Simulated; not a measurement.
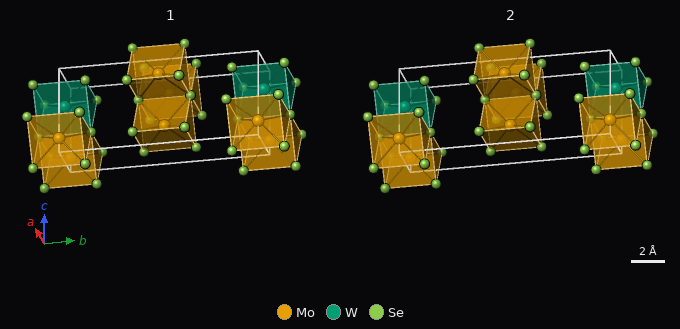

Two geometries of solid Mo₃WSe₈ (built on the 2H bulk host type), drawn at one scale. One is the start of a relaxation, the other its converged end. A polyhedral model of the cell of the calculation, seen from a free direction.

Theory: DFT, PBE-D3(BJ), plane waves, PAW. Settings: plane-wave cutoff 420 eV; k-point mesh 8 × 2 × 4; occupations fermi dirac; smearing width 0.02 eV; no spin polarisation; cell and atoms relaxed; force threshold 0.005 eV/Å.

Which of the two is the end point?

Answer. Structure 1 is the relaxed one. The largest moves relative to the cell, 0.14 Å, are those of Se atoms. Largest moves by element: Se 0.14 Å, W 0.01 Å, Mo 0.01 Å. Cell: a 3.266 → 3.278 Å (+0.4 %), b 13.512 → 12.746 Å (−5.7 %), c 5.656 → 5.678 Å (+0.4 %). Volume −4.9 %. Some distances before and after: Se–W 2.496 → 2.532 Å, Mo–Se 2.496 → 2.528 Å. The space group stays Pmm2 (No. 25). After 5 accepted moves (6 points after the start) the energy has fallen by 0.317 eV per cell of the calculation. Largest force component: 1.1 eV/Å at the start, 0.002 eV/Å at the end. The pressure goes from 4.04 to 0.00 GPa. The SCF was repeated once at an unchanged geometry on a basis and grid sized afresh for the cell, which shifted the energy by 1.8 meV per cell of the calculation at most.

The PBE-D3(BJ) relaxation behind this (12 atoms in its input) took 50 s (wall time) on one NVIDIA H100 GPU, with 2 threads of AMD EPYC 7R13 (Zen 3). The machine was shared, and the program was a development build.
